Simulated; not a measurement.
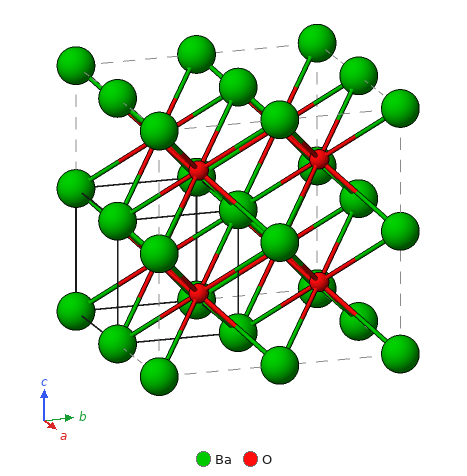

The crystal in a ball-and-stick representation, seen slightly off an axis. A 2×2×2 array of cells is drawn; the simulation cell has the solid edges.

The program read this input:
```yaml
crystal:
  lattice:
    - [3.3189077054, 0.0, 0.0]
    - [0.0, 3.3189077054, 0.0]
    - [0.0, 0.0, 3.3189077054]
  atoms:
    - { symbol: Ba, position: [0.0, 0.0, 0.0] }
    - { symbol: O, position: [0.5, 0.5, 0.5] }
kpoints:
  mp_grid: { grid: [4, 4, 4] }
hamiltonian:
  xc: r2scan
scf:
  occupations: { method: fixed }
gw:
  n_empty_bands: 137
  ecut_chi: 140
  qp_bands: [v2, c2]
  qp_kpoints: band_edges
  screening: { model: contour_deformation }
```
Run as:
```sh
dft run input.yaml --threads 2 --pin off --max-ram 3686MiB --backend cpu --events-out ev --progress --plain --runs-dir out
```

Computational set-up: G0W0 on r2SCAN, plane waves, PAW, plane waves up to 500 eV, the zone sampled with 4×4×4 points, no spin polarisation.

> Is it conducting or gapped at this level?

A semiconductor with a GW gap of 3.01 eV on the k-mesh; by the Kohn–Sham levels that the GW step starts from, with a gap of 2.27 eV, direct.

Its origin is a structure type filled with these elements by a generator (whether the compound takes this form wasn't checked). Earlier steps of the study may have refined or changed the cell and positions. It went into a calculation with the program.

Run time: the run behind this (2 atoms in its input) took 11 s on 2 threads of Arm Neoverse V1, with a peak memory of 0.37 GiB. The host was shared, and the program was a development build.
